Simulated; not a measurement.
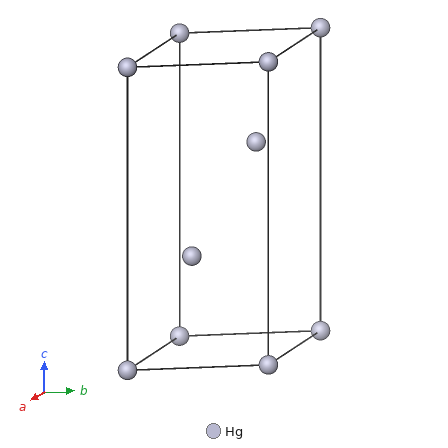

System: Hg, space group R-3m (No. 166). The picture shows the conventional cell.

Starting cell:
```xyz
1
Lattice="2.7126 1.5661 3.9794 -2.7126 1.5661 3.9794 0.0000 -3.1322 3.9794" Properties=species:S:1:pos:R:3 pbc="T T T"
Hg    0.0000    0.0000    0.0000
```

One of the inputs:
```
crystal:
  lattice:
    - [2.675926471, 1.5449468684, 3.9256088147]
    - [-2.675926471, 1.5449468684, 3.9256088147]
    - [0.0, -3.0898937368, 3.9256088146]
  atoms:
    - { symbol: Hg, position: [0.0, 0.0, 0.0] }
hamiltonian:
  xc: rpbe
  pseudopotentials:
    kind: paw
    paw:
      Hg: "pseudopotentials/Hg.paw"
basis:
  ecutwfc: 420
  fft_grid_basis: typed
kpoints:
  mp_grid: { grid: [12, 12, 12], shift: [0, 0, 0] }
magnetization:
  spin_polarized: false
scf:
  occupations: { method: fermi_dirac, width: 0.1 }
output:
  stress: true
```

Calculation: plane-wave DFT, scalar-relativistic PAW made under PBE with cores redone for the functional, no dispersion; the given relaxed cell is scaled uniformly, energy at zero smearing counts from the unscaled cell, pressure at the given Fermi-Dirac smearing is positive in compression. Level: RPBE, no spin polarisation.

- wave cutoff: 420 eV
- smearing width: 0.1 eV
- k mesh: 12×12×12

V(given) is 101.43 Å³/atom.

What does the calculation give for the energy change per atom and pressure against V/V(given)? The V/V(given) takes the values 0.88, 0.92, 0.96, 1.00, 1.04, 1.08, 1.12.

A third-order Birch–Murnaghan fit gives V0 = 107.61 Å³/atom, B0 = 0.305 GPa and B′ = 3.8. The energy change per atom is 3.62 meV at V/V(given) 0.88 and −0.08 meV at 1.12; the lowest computed point is at V/V(given) 1.08 (−0.34 meV), and no other minimum shows. The pressure falls from 0.08 GPa at V/V(given) 0.88 to −0.01 GPa at 1.12, and changes sign near 1.06.

```
V/V(given)  energy change per atom (meV)  pressure (GPa)
      0.88                          3.62            0.08
      0.92                          1.89            0.06
      0.96                          0.71            0.04
      1.00                          0.00            0.02
      1.04                         -0.33            0.01
      1.08                         -0.34           -0.01
      1.12                         -0.08           -0.01
```

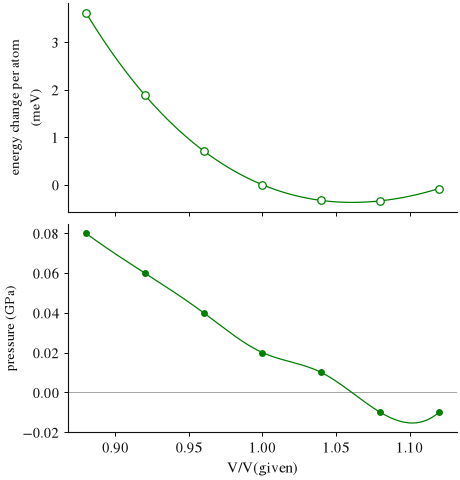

Caveats: bonds stretch with the cell, so the curve is stiffer than the relaxed crystal; no dispersion: the cell expands far past the measured one.

Time and hardware: 7 timed runs behind this (RPBE equation of state) took 2.8 to 3.3 s of wall time each (median 3 s), on 4 threads (processor not recorded). The program was a development build.
